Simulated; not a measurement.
## Nb wire along [100], 5 atoms a period: bands by functional and under strain

Wanted: the relaxed geometry and the bands of the Nb wire along [100], 5 atoms a period.

Method: DFT PBE, plane waves, PAW; relaxation of a wire's period, in the first sound run; inputs show where later runs differ.

### Step 1. The starting structure

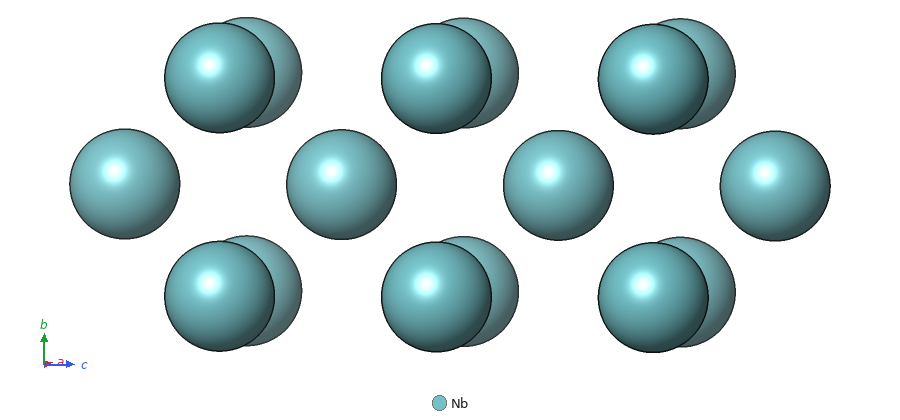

The cell as given, from the side, with the c axis across the page (niobium teal). 1×1×3 cells are drawn. Some periodic images of atoms are drawn too.

The cell holds 5 atoms: 5 Nb. Cell: a = 10.110 Å, b = 10.110 Å, c = 3.310 Å, α = 90.0°, β = 90.0°, γ = 90.0°. Vacuum lies along a and b. The structure's axis is c.

### Step 2. Relaxation of atoms and period

Band widths follow the bond lengths, so the wire is relaxed first. The atoms and the third cell vector are free; the box across stays fixed as vacuum. A Fermi-Dirac smearing is set since the result may be a metal. The pressure printed is a third of the stress's trace over the whole box, vacuum included; only the stress along the axis is relaxed.

input.yaml reads:

```yaml
crystal:
  lattice:
    - [10.11, 0.0, 0.0]
    - [0.0, 10.11, 0.0]
    - [0.0, 0.0, 3.31]
  atoms:
    - { symbol: Nb, position: [0.5, 0.5, 0.0] }
    - { symbol: Nb, position: [0.336300692, 0.336300692, 0.5] }
    - { symbol: Nb, position: [0.336300692, 0.663699308, 0.5] }
    - { symbol: Nb, position: [0.663699308, 0.336300692, 0.5] }
    - { symbol: Nb, position: [0.663699308, 0.663699308, 0.5] }
kpoints:
  mp_grid: { grid: [1, 1, 25] }
scf:
  occupations: { method: fermi_dirac, width: 0.05 }
hamiltonian:
  xc: pbe
relax:
  cell: { fix: [a, b, alpha, beta, gamma] }
  max_steps: 60
```

Launch:

```
$ dft run input.yaml --threads 8 --pin off --max-ram 16384MiB --backend cpu --events-out ev --progress --plain --runs-dir out
```

Numbers of over 12 decimals in the logs are rounded to 6 here.

What it wrote:

```text
Engine: dft, aarch64-unknown-linux-gnu
Pseudopotentials: kind: paw
Pseudopotential: Nb, paw, valence charge 13, recommended cutoff 420 eV (normal), Nb.paw
Functional definition: PBE
  parameter kappa = 0.804
  parameter beta = 0.066725
  exchange = pbe_x(kappa = kappa, mu = beta*pi^2/3)
  correlation = pbe_c(beta = beta)
Crystal: 5 atoms, lattice volume = 338.322 Å³
Basis set: ecut = 420 eV, 6639 PW (Γ), exchange–correlation on 144×144×48 points (8 copies of the dense FFT grid, shifted against one another)
Bands: 39, of which v1, the nominal top of the filled ones, is band 33 counted from 1 (32 counted from 0)
Symmetry: 16 space group operations
Space group: P4/mmm (ITA 123), of the structure as read, at distance tolerance 7.0e-5 Å
k-points: 13 of 25
Non-local potential: Nb, projectors of the file, l = 0: 3, l = 1: 2, l = 2: 2, l = 3: 1
PAW form: soft (Blöchl's): semilocal exchange-correlation on the pseudo side does not see the compensation charge
PAW one-centre angular grid: Nb, 590 points (default); XC on 64 Gauss nodes
Initial density: superposition of atomic densities (neutral atoms: chi_scale 0, normalization atom), corrected by the library's trained network
Initial wavefunctions: pseudopotential atomic-orbital guess
Functional: x = pbe(κ = 0.804, μ = 0.219515), c = pbe(β = 0.066725)
SCF iter   1: F=—  HF=-22748.096696 eV  |F-HF|=—  |Δ(HF+E_count)|=         —  Δρ=5.90e-3  dr2=1.21e-1  ethr=1.77e-3  ⟨swp⟩=7.0  Hψ=1920  notcnv=0
preconditioner: auto → LDOS  [metal: Δε(μ)=0.021 eV  Ē_g=1.919 eV  σ=0.050 eV  W_gap=0.10  n_scr=46 (ndim 8)  ℏωp=10.1 eV  f_vac=0.463  D(μ)=9.73/eV (n_scr^D=70)  β→1.0]
SCF iter   2: F=—  HF=-22748.092131 eV  |F-HF|=—  |Δ(HF+E_count)|=   4.57e-3  Δρ=4.12e-3  dr2=4.26e-2  ethr=1.87e-4  ⟨swp⟩=3.6  Hψ=1283  notcnv=0
SCF iter   3: F=—  HF=-22748.082140 eV  |F-HF|=—  |Δ(HF+E_count)|=   9.99e-3  Δρ=7.42e-4  dr2=2.98e-3  ethr=6.55e-5  ⟨swp⟩=2.5  Hψ=996  notcnv=0
SCF iter   4: F=—  HF=-22748.082292 eV  |F-HF|=—  |Δ(HF+E_count)|=   1.52e-4  Δρ=2.97e-4  dr2=5.17e-4  ethr=4.58e-6  ⟨swp⟩=2.0  Hψ=650  notcnv=0
SCF iter   5: F=—  HF=-22748.082444 eV  |F-HF|=—  |Δ(HF+E_count)|=   1.52e-4  Δρ=1.36e-4  dr2=1.31e-4  ethr=7.95e-7  ⟨swp⟩=2.0  Hψ=679  notcnv=0
SCF iter   6: F=—  HF=-22748.082476 eV  |F-HF|=—  |Δ(HF+E_count)|=   3.23e-5  Δρ=6.13e-5  dr2=3.25e-5  ethr=2.01e-7  ⟨swp⟩=2.0  Hψ=665  notcnv=0
SCF iter   7: F=—  HF=-22748.082702 eV  |F-HF|=—  |Δ(HF+E_count)|=   2.25e-4  Δρ=1.58e-5  dr2=1.43e-6  ethr=4.99e-8  ⟨swp⟩=2.0  Hψ=620  notcnv=0
SCF iter   8: F=-22748.082703 eV  HF=-22748.082703 eV  |F-HF|=4.53e-8  |Δ(HF+E_count)|=   1.13e-6  Δρ=4.40e-6  dr2=8.84e-8  ethr=1.54e-10  ⟨swp⟩=4.4  Hψ=2227  notcnv=0
SCF 1 converged in 8 iterations: F = -22748.082703 eV  dr2 = 8.84e-8
  greatest PAW one-centre occupation: 0.998 electrons in one spin orbital (limit 2), on the Nb atom at site 0 (counted from 0), in its partial waves of l = 0
relax step   1: F+E_penalty+E_count = -22748.08270270 eV  Δ(F+E_penalty+E_count) = +0.000e0 eV  max|allowed force component| = 2.126e0 eV/Å  Δτ_max = 0.0000 Å  P = -7.222 GPa  Ω = 338.322 Å³  fix = [a, b, alpha, beta, gamma]  reactions: a -6.904, b -6.904 GPa  (8 SCF iters, dr2 threshold 1.00e-7 eV, accepted)
Crystal: 5 atoms, lattice volume = 330.458 Å³
Basis set: ecut = 420 eV, 6487 PW (Γ), exchange–correlation on 144×144×48 points (8 copies of the dense FFT grid, shifted against one another)
Initial density: handed on by an earlier stage of this run
Initial wavefunctions: those handed on with the density
SCF iter   1: F=—  HF=-22750.579822 eV  |F-HF|=—  |Δ(HF+E_count)|=         —  Δρ=2.03e-2  dr2=4.05e0  ethr=3.10e-3  ⟨swp⟩=10.8  Hψ=2216  notcnv=0
preconditioner: auto → LDOS  [metal: Δε(μ)=0.043 eV  Ē_g=2.464 eV  σ=0.050 eV  W_gap=0.21  n_scr=46 (ndim 8)  ℏωp=10.2 eV  f_vac=0.503  D(μ)=13.92/eV (n_scr^D=118)  β→1.0]
SCF iter   2: F=—  HF=-22750.292707 eV  |F-HF|=—  |Δ(HF+E_count)|=   2.87e-1  Δρ=1.41e-2  dr2=1.58e0  ethr=3.10e-3  ⟨swp⟩=2.7  Hψ=868  notcnv=0
SCF iter   3: F=—  HF=-22750.147906 eV  |F-HF|=—  |Δ(HF+E_count)|=   1.45e-1  Δρ=2.89e-3  dr2=8.08e-2  ethr=2.43e-3  ⟨swp⟩=2.1  Hψ=753  notcnv=0
SCF iter   4: F=—  HF=-22750.144535 eV  |F-HF|=—  |Δ(HF+E_count)|=   3.37e-3  Δρ=6.68e-4  dr2=2.66e-3  ethr=1.24e-4  ⟨swp⟩=2.0  Hψ=762  notcnv=0
SCF iter   5: F=—  HF=-22750.146346 eV  |F-HF|=—  |Δ(HF+E_count)|=   1.81e-3  Δρ=2.87e-4  dr2=2.92e-4  ethr=4.09e-6  ⟨swp⟩=2.6  Hψ=774  notcnv=0
SCF iter   6: F=—  HF=-22750.147065 eV  |F-HF|=—  |Δ(HF+E_count)|=   7.19e-4  Δρ=1.32e-4  dr2=7.58e-5  ethr=4.50e-7  ⟨swp⟩=2.4  Hψ=879  notcnv=0
SCF iter   7: F=—  HF=-22750.147122 eV  |F-HF|=—  |Δ(HF+E_count)|=   5.70e-5  Δρ=4.00e-5  dr2=7.77e-6  ethr=1.17e-7  ⟨swp⟩=2.0  Hψ=845  notcnv=0
SCF iter   8: F=-22750.147128 eV  HF=-22750.147127 eV  |F-HF|=7.07e-7  |Δ(HF+E_count)|=   5.15e-6  Δρ=1.24e-5  dr2=3.56e-7  ethr=7.69e-10  ⟨swp⟩=4.1  Hψ=2158  notcnv=0
SCF 2 converged in 8 iterations: F = -22750.147128 eV  dr2 = 3.56e-7
relax step   2: F+E_penalty+E_count = -22750.14712802 eV  Δ(F+E_penalty+E_count) = -2.064e0 eV  max|allowed force component| = 9.528e-1 eV/Å  Δτ_max = 0.1937 Å  P = -3.172 GPa  Ω = 330.458 Å³  energy of the carried Pulay correction = +3.448e-4 eV  fix = [a, b, alpha, beta, gamma]  reactions: a -2.983, b -2.983 GPa  (8 SCF iters, dr2 threshold 5.00e-7 eV, accepted)
Crystal: 5 atoms, lattice volume = 323.641 Å³
Basis set: ecut = 420 eV, 6327 PW (Γ), exchange–correlation on 144×144×48 points (8 copies of the dense FFT grid, shifted against one another)
SCF iter   1: F=—  HF=-22750.616698 eV  |F-HF|=—  |Δ(HF+E_count)|=         —  Δρ=1.71e-2  dr2=2.69e0  ethr=3.10e-3  ⟨swp⟩=9.9  Hψ=2043  notcnv=0
preconditioner: auto → LDOS  [metal: Δε(μ)=0.086 eV  Ē_g=2.822 eV  σ=0.050 eV  W_gap=0.40  n_scr=46 (ndim 8)  ℏωp=10.3 eV  f_vac=0.529  D(μ)=13.35/eV (n_scr^D=118)  β→1.0]
SCF iter   2: F=—  HF=-22750.300117 eV  |F-HF|=—  |Δ(HF+E_count)|=   3.17e-1  Δρ=9.77e-3  dr2=5.19e-1  ethr=3.10e-3  ⟨swp⟩=2.2  Hψ=858  notcnv=0
SCF iter   3: F=—  HF=-22750.287838 eV  |F-HF|=—  |Δ(HF+E_count)|=   1.23e-2  Δρ=2.64e-3  dr2=5.94e-2  ethr=7.99e-4  ⟨swp⟩=2.1  Hψ=767  notcnv=0
SCF iter   4: F=—  HF=-22750.286964 eV  |F-HF|=—  |Δ(HF+E_count)|=   8.74e-4  Δρ=7.68e-4  dr2=2.92e-3  ethr=9.14e-5  ⟨swp⟩=2.0  Hψ=757  notcnv=0
SCF iter   5: F=—  HF=-22750.289695 eV  |F-HF|=—  |Δ(HF+E_count)|=   2.73e-3  Δρ=3.52e-4  dr2=4.98e-4  ethr=4.49e-6  ⟨swp⟩=2.5  Hψ=920  notcnv=0
SCF iter   6: F=—  HF=-22750.290403 eV  |F-HF|=—  |Δ(HF+E_count)|=   7.08e-4  Δρ=1.55e-4  dr2=5.47e-5  ethr=7.67e-7  ⟨swp⟩=2.4  Hψ=920  notcnv=0
SCF iter   7: F=—  HF=-22750.290537 eV  |F-HF|=—  |Δ(HF+E_count)|=   1.34e-4  Δρ=4.07e-5  dr2=4.03e-6  ethr=8.42e-8  ⟨swp⟩=3.1  Hψ=967  notcnv=0
SCF iter   8: F=-22750.290551 eV  HF=-22750.290549 eV  |F-HF|=1.97e-6  |Δ(HF+E_count)|=   1.20e-5  Δρ=1.20e-5  dr2=4.44e-7  ethr=7.69e-10  ⟨swp⟩=6.2  Hψ=2039  notcnv=0
SCF 3 converged in 8 iterations: F = -22750.290551 eV  dr2 = 4.44e-7
relax step   3: F+E_penalty+E_count = -22750.29055109 eV  Δ(F+E_penalty+E_count) = -1.434e-1 eV  max|allowed force component| = 8.909e-1 eV/Å  Δτ_max = 0.1560 Å  P = +2.219 GPa  Ω = 323.641 Å³  energy of the carried Pulay correction = +6.504e-4 eV  fix = [a, b, alpha, beta, gamma]  reactions: a +2.331, b +2.331 GPa  (8 SCF iters, dr2 threshold 5.00e-7 eV, accepted)
[...]
relax step   4: F+E_penalty+E_count = -22750.46613004 eV  Δ(F+E_penalty+E_count) = -1.756e-1 eV  max|allowed force component| = 1.192e-1 eV/Å  Δτ_max = 0.0922 Å  P = -0.451 GPa  Ω = 321.025 Å³  energy of the carried Pulay correction = +7.693e-4 eV  fix = [a, b, alpha, beta, gamma]  reactions: a -0.512, b -0.512 GPa  (8 SCF iters, dr2 threshold 5.00e-7 eV, accepted)
[...]
relax step   5: F+E_penalty+E_count = -22750.46992841 eV  Δ(F+E_penalty+E_count) = -3.798e-3 eV  max|allowed force component| = 1.429e-2 eV/Å  Δτ_max = 0.0096 Å  P = -0.146 GPa  Ω = 320.882 Å³  energy of the carried Pulay correction = +7.759e-4 eV  fix = [a, b, alpha, beta, gamma]  reactions: a -0.202, b -0.202 GPa  (6 SCF iters, dr2 threshold 5.00e-7 eV, accepted)
[...]
relax step   6: F+E_penalty+E_count = -22750.46998172 eV  Δ(F+E_penalty+E_count) = -5.331e-5 eV  max|allowed force component| = 2.462e-4 eV/Å  Δτ_max = 0.0014 Å  P = -0.106 GPa  Ω = 320.910 Å³  energy of the carried Pulay correction = +7.746e-4 eV  fix = [a, b, alpha, beta, gamma]  reactions: a -0.160, b -0.160 GPa  (6 SCF iters, dr2 threshold 1.28e-8 eV, accepted)
Initial wavefunctions: pseudopotential atomic-orbital guess (no wavefunctions were taken with the density)
iter 1 solved again at ethr=2.76e-7 eV; its pass at ethr=3.10e-3 eV (dr2=1.80e-4 eV) is discarded
SCF iter   1: F=—  HF=-22750.468947 eV  |F-HF|=—  |Δ(HF+E_count)|=         —  Δρ=5.40e-5  dr2=1.18e-6  ethr=2.76e-7  ⟨swp⟩=4.8  Hψ=3673  notcnv=0
preconditioner: auto → LDOS  [metal: Δε(μ)=0.069 eV  Ē_g=2.489 eV  σ=0.050 eV  W_gap=0.31  n_scr=38 (ndim 8)  ℏωp=10.4 eV  f_vac=0.513  D(μ)=10.14/eV (n_scr^D=70)  β→1.0]
SCF iter   2: F=—  HF=-22750.469196 eV  |F-HF|=—  |Δ(HF+E_count)|=   2.48e-4  Δρ=6.99e-6  dr2=8.16e-8  ethr=1.82e-9  ⟨swp⟩=2.3  Hψ=983  notcnv=0
SCF iter   3: F=—  HF=-22750.469196 eV  |F-HF|=—  |Δ(HF+E_count)|=   1.97e-8  Δρ=1.94e-6  dr2=1.02e-8  ethr=1.26e-10  ⟨swp⟩=2.3  Hψ=954  notcnv=0
SCF iter   4: F=—  HF=-22750.469196 eV  |F-HF|=—  |Δ(HF+E_count)|=   1.92e-9  Δρ=4.51e-7  dr2=8.35e-10  ethr=1.56e-11  ⟨swp⟩=2.0  Hψ=902  notcnv=0
SCF iter   5: F=—  HF=-22750.469196 eV  |F-HF|=—  |Δ(HF+E_count)|=  1.09e-11  Δρ=1.53e-7  dr2=1.06e-10  ethr=1.28e-12  ⟨swp⟩=3.2  Hψ=1053  notcnv=0
SCF iter   6: F=-22750.469196 eV  HF=-22750.469196 eV  |F-HF|=3.64e-11  |Δ(HF+E_count)|=  1.06e-10  Δρ=6.93e-8  dr2=1.14e-11  ethr=1.00e-12  ⟨swp⟩=5.5  Hψ=1835  notcnv=0
SCF 7 converged in 6 iterations: F = -22750.469196 eV  dr2 = 1.14e-11
relax step   7: F+E_penalty+E_count = -22750.46919560 eV  Δ(F+E_penalty+E_count) = +7.861e-4 eV  max|allowed force component| = 3.741e-4 eV/Å  Δτ_max = 0.0000 Å  P = -0.105 GPa  Ω = 320.910 Å³  fix = [a, b, alpha, beta, gamma]  reactions: a -0.157, b -0.157 GPa  stress off target by 1.89e-4 GPa on what of the cell is left free  SCF on the basis re-selected at this cell (its energy is not comparable with the rows above)  (6 SCF iters)
basis re-selected at this cell: Δ(F+E_penalty+E_count) = +7.861e-4 eV, ΔP = +0.001 GPa vs the last step (what re-selecting the basis moved, of the pressure what is left beyond the Pulay correction that the steps carried, after the strain that the cell walked since its last selection, with what the two solves' SCF thresholds leave and, on support functions, any second-order correction that the steps lacked; it is no m [...]
SCF converged after 6 iterations
Free energy (F): -22750.469196 eV
Harris-Foulkes:  -22750.469196 eV  (|F-HF|=3.64e-11)
Internal energy: -22750.384158 eV  (E = F + TS)
E sigma→0 (E₀):  -22750.426677 eV
Entropy (-TS):   -0.085038 eV (-17.008 meV/atom)
Fermi energy:    2.892800 eV
--- Per-component energies (eV) ---
  E_band       = -1328.160920
  E_kinetic    = 1970.120147
  E_local      = -17605.566193  (includes V_loc(G=0)·N_el)
  E_nonlocal   = 612.008454
  E_hartree    = 7645.356002
  E_xc         = -868.765494
  E_vxc        = -1052.544321  (∫ρ·V_xc dr)
  E_paw        = -15370.505807  (= ΣΔE_a)
  E_vpaw       = -542.890983  (= ΣTr[D̂ρ^β])
  E_aug_tail   = 0.000034  (compensation charges beyond the density's cutoff)
  E_ewald      = 866.968699
  E_smearing   = -0.085038  (= −TS)
  E_closure    = 0.000000  (closes the sum)
  Σ components = -22750.469196   (vs F -22750.469196, Δ=0.00e0)
--- Forces (eV/Å), atoms counted from 1 ---
  atom   1  Nb    -0.00000000    -0.00000000    -0.00000000
  atom   2  Nb    -0.00037414    -0.00037414     0.00000000
  atom   3  Nb    -0.00037414     0.00037414     0.00000000
  atom   4  Nb     0.00037414    -0.00037414    -0.00000000
  atom   5  Nb     0.00037414     0.00037414    -0.00000000
  max |Σ_I F_I| component: 5.42e-20 eV/Å
--- Stress (GPa, compression-positive) ---
       -0.157247      -0.000000      -0.000000
       -0.000000      -0.157247      -0.000000
       -0.000000      -0.000000      -0.000189
  P = ⅓ Tr σ = -0.1049 GPa (-1.049 kbar)
--- Relaxed structure (6 steps of the walk, 6 accepted, 1 SCFs on fresh bases) ---
  F+E_penalty+E_count = -22750.46919560 eV   max|allowed force component| = 3.741e-4 eV/Å   (the final SCF, on the basis selected at the relaxed cell)
  cell:  # Å, volume = 320.9104 Å³
    - [10.11, 0.0, 0.0]
    - [0.0, 10.11, 0.0]
    - [0.0, 0.0, 3.139651]
  atoms:
    - { symbol: Nb, position: [0.500000, 0.500000, 0.0] }
    - { symbol: Nb, position: [0.355081, 0.355081, 0.5] }
    - { symbol: Nb, position: [0.355081, 0.644919, 0.5] }
    - { symbol: Nb, position: [0.644919, 0.355081, 0.5] }
    - { symbol: Nb, position: [0.644919, 0.644919, 0.5] }
```

Wall time 9.4 s (8 threads of Arm Neoverse V1, shared host); peak memory 0.95 GiB; 69 s of CPU time.

Relaxation path:

| step | energy less that of the first step (eV) | largest force component (eV/Å) | pressure (GPa) | volume (Å³) |
| --- | --- | --- | --- | --- |
| 1 | 0.0000 | 2.1260 | -7.22 | 338.32 |
| 2 | -2.0644 | 0.9528 | -3.17 | 330.46 |
| 3 | -2.2078 | 0.8909 | 2.22 | 323.64 |
| 4 | -2.3834 | 0.1192 | -0.45 | 321.03 |
| 5 | -2.3872 | 0.0143 | -0.15 | 320.88 |
| 6 | -2.3873 | 0.0002 | -0.11 | 320.91 |
| 7* | -2.3865 | 0.0004 | -0.10 | 320.91 |

Relaxation steps marked * repeat the geometry before them on a plane-wave basis chosen anew for their cell, so energy and pressure can jump there.

Forces are held to the 16 operations that the run works with; a distortion that breaks them can't arise in this run.

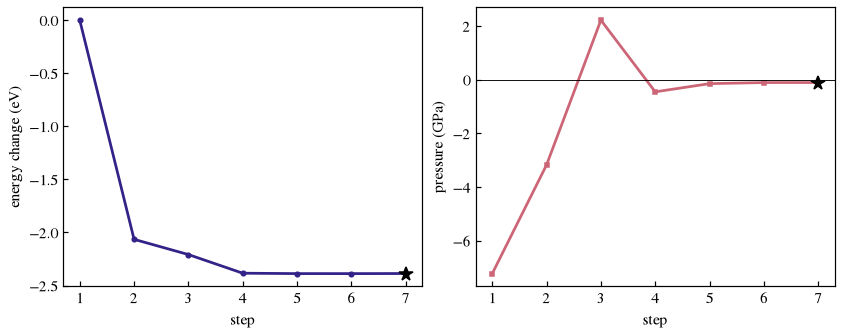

Energy and pressure along the relaxation. Stars mark steps on a basis chosen anew.

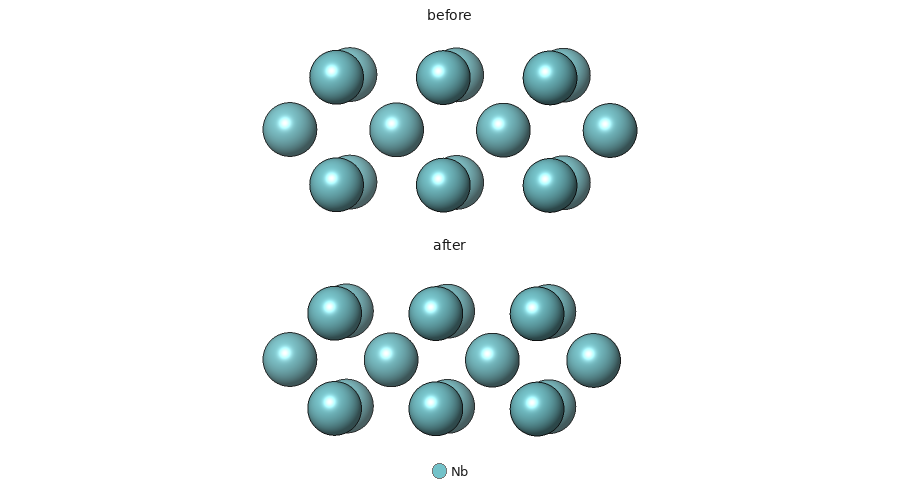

Before and after, at one scale.

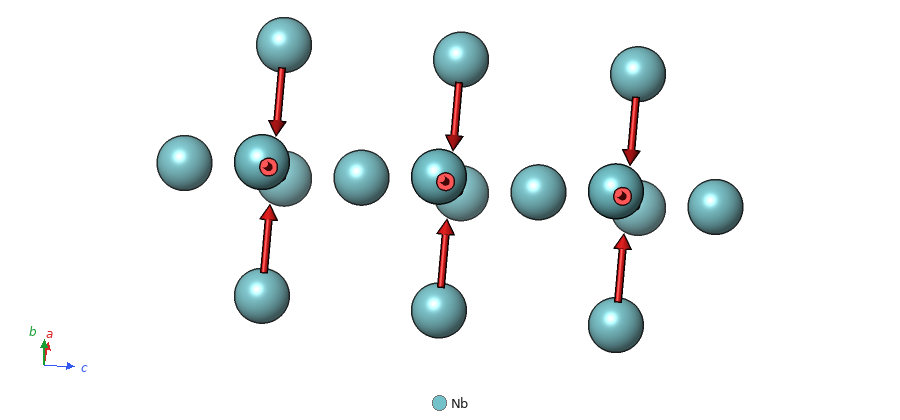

Displacements in the relaxation, exaggerated, measured against the changing cell; the longest in the cell stands for 0.27 Å. 1×1×3 cells are drawn. Some periodic images of atoms are drawn too.

| cell as run | before | after | change |
| --- | --- | --- | --- |
| c (Å) | 3.310 | 3.140 | -5.1 % |

The atoms that moved most (Å, along periodic axes as changes of fractional coordinates times the final cell, across vacuum about the mean position):

| atom | dx | dy | dz | length |
| --- | --- | --- | --- | --- |
| Nb5 | -0.190 | -0.190 | 0.000 | 0.269 |
| Nb4 | -0.190 | 0.190 | 0.000 | 0.269 |
| Nb3 | 0.190 | -0.190 | 0.000 | 0.269 |
| Nb2 | 0.190 | 0.190 | 0.000 | 0.269 |

Numbers from this step:

- energy at zero smearing: -22750.4267 eV
- cell length along the wire: 3.140 Å

The cell's length comes to 3.140 Å with spin left out.

(Continued in part 2 of 4.)

[Logs are printed without paths, hosts, clocks, repeated set-up lines and the standing remarks that a program may print on its own settings, such as how far it seeks lower states.]

[Hosts, paths, dates, database ids (printed as entryN), source tags and the programs' standing remarks are cut or masked in the printed files.]
